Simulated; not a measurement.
B9H2SN9 (slab)

Input

```
crystal:
  lattice:
    - [7.53, 0.0, 0.0]
    - [-3.765, 6.521171, 0.0]
    - [0.0, 0.0, 12.0]
  atoms:
    - { symbol: B, position: [0.0, 0.0, 0.08333333] }
    - { symbol: "N", position: [0.22222222, 0.11111112, 0.08333333] }
    - { symbol: B, position: [1.0e-08, 0.33333335, 0.08333333] }
    - { symbol: "N", position: [0.22222223, 0.44444446, 0.08333333] }
    - { symbol: B, position: [1.0e-08, 0.6666667, 0.08333333] }
    - { symbol: "N", position: [0.22222224, 0.77777781, 0.08333333] }
    - { symbol: B, position: [0.33333333, 0.0, 0.08333333] }
    - { symbol: "N", position: [0.55555556, 0.11111112, 0.08333333] }
    - { symbol: B, position: [0.33333334, 0.33333335, 0.08333333] }
    - { symbol: "N", position: [0.55555557, 0.44444446, 0.08333333] }
    - { symbol: B, position: [0.33333335, 0.6666667, 0.08333333] }
    - { symbol: "N", position: [0.55555557, 0.77777781, 0.08333333] }
    - { symbol: B, position: [0.66666667, 0.0, 0.08333333] }
    - { symbol: "N", position: [0.88888889, 0.11111112, 0.08333333] }
    - { symbol: B, position: [0.66666667, 0.33333335, 0.08333333] }
    - { symbol: "N", position: [0.8888889, 0.44444446, 0.08333333] }
    - { symbol: B, position: [0.66666668, 0.6666667, 0.08333333] }
    - { symbol: "N", position: [0.88888891, 0.77777781, 0.08333333] }
    - { symbol: S, position: [0.94444445, 0.05555556, 0.2325] }
    - { symbol: H, position: [0.85185186, 0.37037039, 0.16] }
    - { symbol: H, position: [0.82296582, -0.14593812, 0.26583333] }
basis:
  ecutwfc: 420.0
kpoints:
  mp_grid: { grid: [2, 2, 1] }
hamiltonian:
  xc: pbe
scf:
  occupations: { method: fermi_dirac, width: 0.02 }
  lower_state_search: "off"
relax:
  f_tol: 0.03
  max_steps: 60
  adjacent_minimum: "off"
output:
  write_density: true
  write_potential: true
  elf: true
  volumetric_format: npy
```

Launched as:

```sh
dft run input.yaml --threads 1 --pin off --max-ram 3072MiB --backend cpu --events-out ev --progress --plain --runs-dir out
```

The fields are those of the relaxed geometry.

All numbers below come from an electronic-structure code, DFT PBE, scalar-relativistic, plane waves, PAW.

What will maps of the valence pseudo-density and electron localisation function show?

Answer. N–H (1.04 Å): ρ is about 2.7 e/Å³ halfway; the ELF climbs to about 1 towards the hydrogen, as it does in any bond to H; a covalent bond by its length.
B–N (1.42 Å): the density is about 1.9 e/Å³ at the midpoint; the ELF peaks at about 0.95 between the atoms; a polar covalent bond.
B–N (1.42 Å): ρ is about 1.9 e/Å³ halfway; the ELF peaks at about 0.95 between the atoms (a polar covalent bond).
B–N (1.54 Å): the density is about 1.5 e/Å³ at the midpoint; the ELF peaks at about 0.95 between the atoms (a polar covalent bond).

Does the calculation make it a metal, or give it a gap?

Answer. It is gapped, with a Kohn–Sham gap of 2.8 eV on the k-point mesh, an upper bound to the gap of this method.

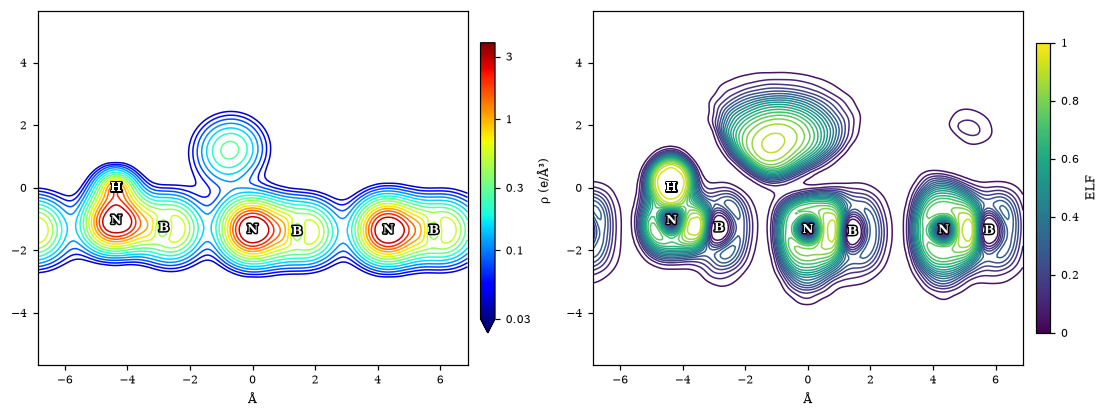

Computed valence pseudo-density and electron localisation function on the (110) plane of the calculation cell, a cut from vacuum to vacuum, in this order. 

In a PAW calculation such maps are meaningful between the atoms, not at the nuclei.

The PBE relaxation behind this (21 atoms in its input) took 76 s of wall time on one thread of Intel Xeon Platinum 8488C (Sapphire Rapids), with a peak memory of 0.82 GiB. The host was shared, so the time is rough. The program was a development build.
